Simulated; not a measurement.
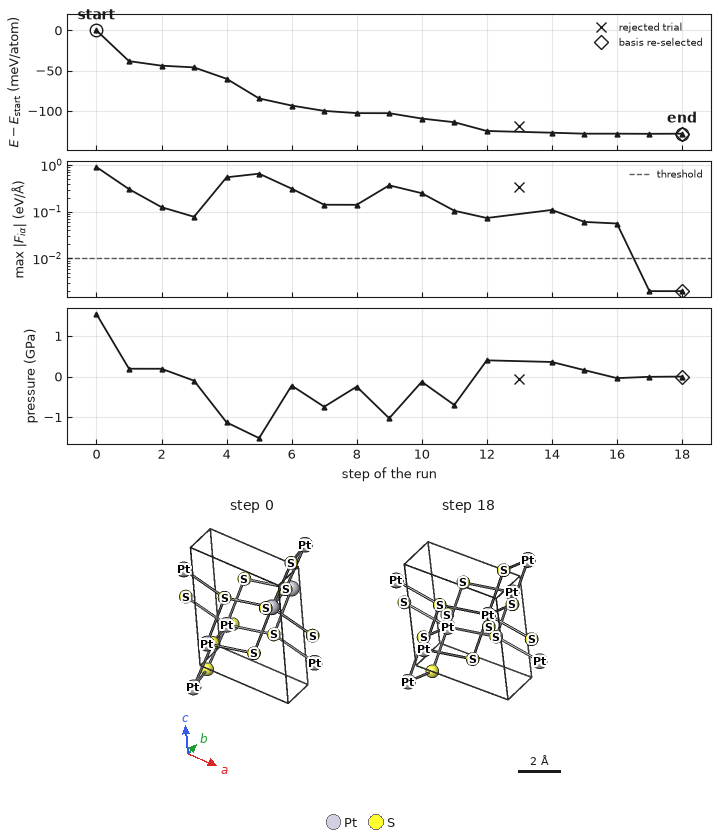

First and last geometry of a relaxation of a crystal of PtS$_{2}$ (built on the TiO2-15 type type), with the history of the run. The picture is a ball-and-stick view of the cell of the calculation, seen slightly off an axis.

Level of theory: DFT, PBEsol, plane waves, PAW. (plane-wave cutoff 420 eV; k-point mesh 6 × 6 × 4; occupations fermi dirac; smearing width 0.03 eV; no spin polarisation; cell and atoms relaxed; force threshold 0.01 eV/Å; at most 120 steps)

> Did the run converge, and what did it change?

It converged. After 16 accepted moves (18 points after the start) the energy has fallen by 128 meV per atom. The largest force component goes from 0.91 to 0.002 eV/Å. The pressure goes from 1.54 to 0.00 GPa. The line search rejected the trial step at point 13 of the run, counted from 0. At 1 point the geometry stayed and the basis and grid were re-selected for the new cell (energy shift of 0.2 meV per atom at most each time). The largest moves relative to the cell, 0.46 Å, are those of S atoms. Largest moves by element: S 0.46 Å, Pt 0.18 Å. The drawn cell changes as follows: a = b 4.601 → 4.705 Å (+2.3 %), c 6.579 → 5.717 Å (−13.1 %), α 109.9° → 109.1°, β 109.9° → 109.1°, γ 90.0° → 87.6°; the volume changes by −7.7 %. Among the contacts that change: S–S 3.394 → 2.701 Å, Pt–S 2.375 → 2.501 Å, Pt–S 2.407 → 2.343 Å, Pt–S 2.324 → 2.370 Å. Among the angles between lasting bonds that change: S–Pt–S 93.5° → 121.9°, S–Pt–S 91.2° → 65.4°, S–Pt–S 104.0° → 95.7°. The space group stays C2/c (No. 15).

Run time: the PBEsol relaxation behind this (6 atoms in its input) needed 95 s of wall time on 2 threads of Arm Neoverse V1, with a peak memory of 0.48 GiB. The command was `dft run input.yaml --threads 2 --pin off --max-ram 2211MiB --backend cpu --events-out ev --progress --plain --runs-dir out`. The host was shared with other jobs. The program was a development build.
